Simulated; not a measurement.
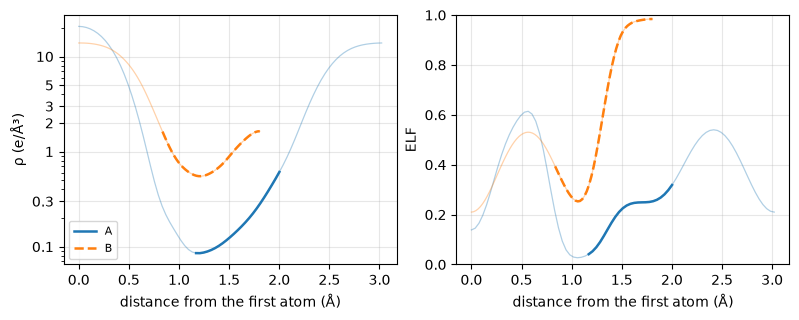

*NaH2Pd3. Valence electron density and ELF along straight lines between neighbouring atoms. Thin, pale parts lie inside the atomic spheres.*

Space group P6₃/mmc; started from the MAX phase (312)_194 prototype, which need not be the ambient phase.

Computed with DFT PBE, scalar-relativistic, plane waves, PAW.

Core electrons are frozen (PAW), and the valence fields are smoothed inside the atomic spheres.

### Which curve belongs to which contact (Na–Pd and Pd–H)? The first atom named is at distance zero.

Curve A: Na–Pd (3.02 Å): ρ is about 0.13 e/Å³ halfway, with its minimum of 0.09 e/Å³ about 1.2 Å from Na; the ELF is about 0.25 at the midpoint (no shared electron pair shows on this line). Curve B: Pd–H (1.81 Å): ρ at the midpoint is about 1.1 e/Å³; the ELF climbs to about 1 towards the hydrogen.

Cost: the PBE cell relaxation behind this (12 atoms in its input) took 4.5 min (wall time) on one thread of Arm Neoverse V2, with a peak memory of 0.6 GiB. The host was shared with other jobs. The program was a development build.
